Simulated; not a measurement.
GaN

The calculation's input:

```
crystal:
  lattice:
    - [3.3000348257, 0.0, 0.0]
    - [-1.6500174128, 2.8579139924, 0.0]
    - [0.0, 0.0, 4.7558746756]
  atoms:
    - { symbol: Ga, position: [0.3333333333, 0.6666666667, 0.25] }
    - { symbol: Ga, position: [0.6666666667, 0.3333333333, 0.75] }
    - { symbol: "N", position: [0.6666666667, 0.3333333333, 0.25] }
    - { symbol: "N", position: [0.3333333333, 0.6666666667, 0.75] }
kpoints:
  mp_grid: { grid: [6, 6, 4] }
  band_path:
    path:
      - [0.0, 0.0, 0.0]
      - [0.5, 0.0, 0.0]
      - [0.3333333333, 0.3333333333, 0.0]
      - [0.0, 0.0, 0.5]
      - [0.5, 0.0, 0.5]
      - [0.3333333333, 0.3333333333, 0.5]
    npoints: 1
hamiltonian:
  xc: hse06
scf:
  occupations: { method: fixed }
  n_extra_bands: 5
output:
  forces: true
  stress: true
  eigenvalues: true
  write_density: true
  write_potential: true
  elf: true
  volumetric_format: npy
```

Command:

```sh
dft run input.yaml --threads 2 --pin off --max-ram 2211MiB --backend cpu --events-out ev --progress --plain --runs-dir out
```

Below, planes, directions and counts refer to the conventional cell (a = 3.30 Å, b = 3.30 Å, c = 4.76 Å, α = 90.00°, β = 90.00°, γ = 120.00°).

Space group P6₃/mmc; started from the h-MgO (five-fold) prototype, which need not be the ambient phase.

Theory: DFT, HSE06, plane waves, PAW.

Core electrons are frozen (PAW), and the valence fields are smoothed inside the atomic spheres.

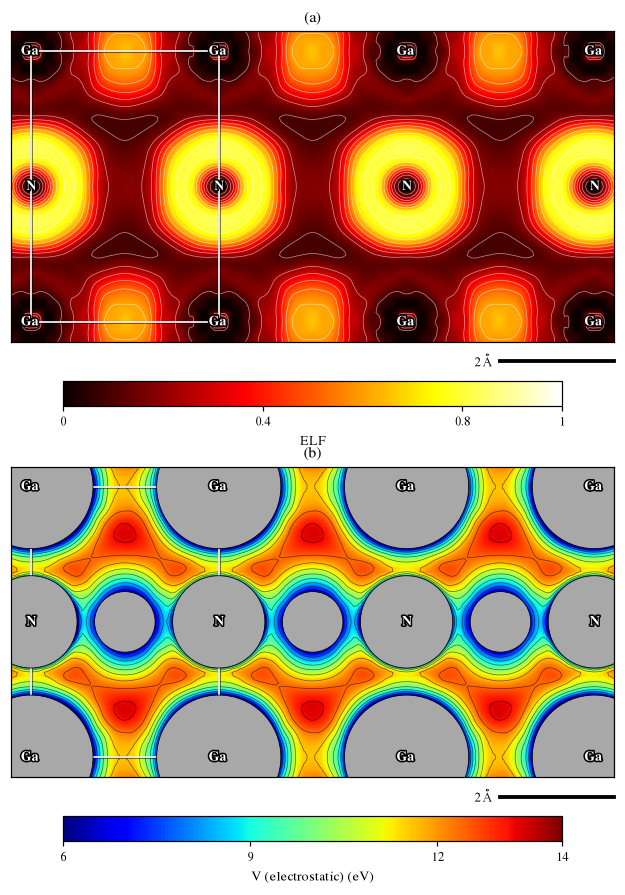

Figure 1. (a) electron localisation function; (b) electrostatic potential energy of an electron on the (010) plane of the conventional cell. Grey discs cover the atomic cores in the potential map.

> What do the fields say about this system?

- Atoms in the plane: Ga and N.
- Outside the cores the potential energy rises away from the atoms and is highest about 1.2 Å from the nearest atoms; its zero is arbitrary.

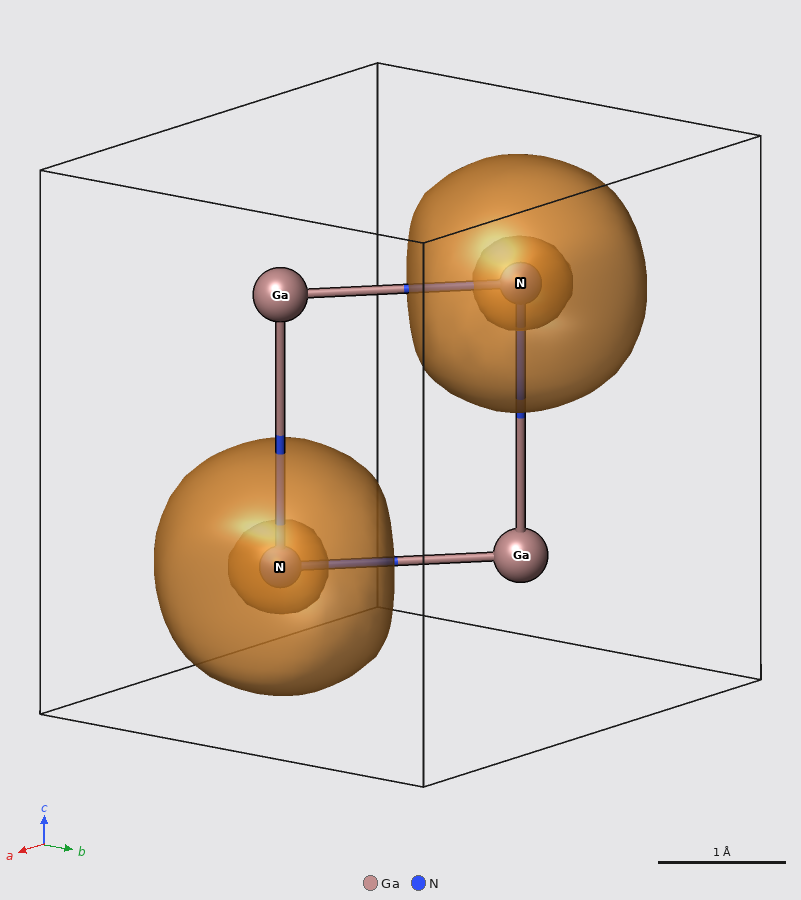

Figure 2. Isosurface of the electron localisation function at 0.6 (orange), seen at an oblique angle. Only the valence region is drawn (cores and ρ < 0.01 e/Å³ removed). Sticks mark near contacts.

> Describe the localisation domains.

The surface consists of two regions wrapped around N (the valence shell of each), counted in one cell of 4 atoms. Any copies at cell faces, edges or corners count once. Along the contacts the grid gives the following. Ga–N (1.91 Å): the ELF peaks at about 0.85 in the valence shell of N, 0.7 Å from its nucleus, and is about 0.50 at the midpoint.

> Does the calculation make it a metal, or give it a gap?

It is gapped, with a Kohn–Sham gap of 2.7 eV at the computed k-points (the band edges may lie off the mesh, which would make the gap smaller).

The HSE06 single point behind this (4 atoms in its input) took 1.9 min on 2 threads of Arm Neoverse N1, with a peak memory of 1.2 GiB. The host was shared, and the program was a development build.
